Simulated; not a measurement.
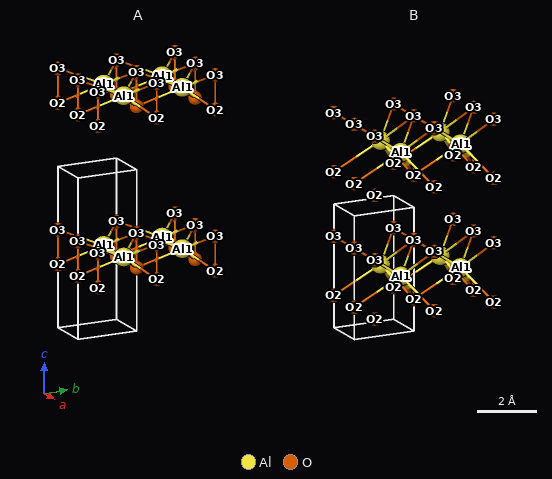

Two geometries of solid AlO2 (a generated structure, set up in P-6m2) (coarse preliminary run), drawn at one scale. One is the start of a relaxation, the other its converged end. The picture is a ball-and-stick view of the cell of the calculation, repeated 2 × 2 × 2 with one cell outlined, seen slightly off an axis.

Method: DFT PBE, scalar-relativistic, plane waves, PAW. Settings: plane-wave cutoff 420 eV; k-point mesh 6 × 6 × 4; occupations gaussian; smearing width 0.1 eV; no spin polarisation; cell and atoms relaxed; force threshold 0.04 eV/Å; at most 70 steps.

Question: Which geometry has the lower energy?

Answer: Structure B is the relaxed one. After 15 accepted moves (17 points after the start) the energy has fallen by 3363 meV per atom. The largest force component goes from 24 to 0.00016 eV/Å. The pressure goes from 95.45 to −0.01 GPa. At 2 points the geometry stayed and the basis and grid were re-selected for the new cell (energy shift of 1.4 meV per atom at most each time). The largest moves relative to the cell, 0.56 Å, are those of O2 and O3. O2 goes along −c. Al stays in place. The drawn cell changes as follows: a = b 2.803 → 2.853 Å (+1.8 %), c 5.594 → 4.288 Å (−23.3 %); the volume changes by −20.6 %. Among the contacts that change: O2–O3 1.205 → 2.052 Å, Al1–O2 1.727 → 1.941 Å. Near contacts open: O2–O3 (1.20 → 2.05 Å). Bond angles that change, for instance: O2–Al1–O2 108.5° → 94.6°, Al1–O2–Al1 108.5° → 94.6°, O2–Al1–O3 124.1° → 129.8°. The space group stays P-6m2 (No. 187).

Limits of the set-up: the k-point mesh may be coarse for a cell with partly filled bands; an odd number of electrons was run without spin polarisation, which fails if the electron would localise.

The PBE cell relaxation behind this (3 atoms in its input) took 24 s (wall time) on one thread of Arm Neoverse V1, with a peak memory of 0.28 GiB. Command: `dft run input.yaml --threads 1 --pin off --max-ram 2048MiB --backend cpu --events-out ev --progress --plain --runs-dir out`. The host was shared, so the time is rough. The program was a development build.
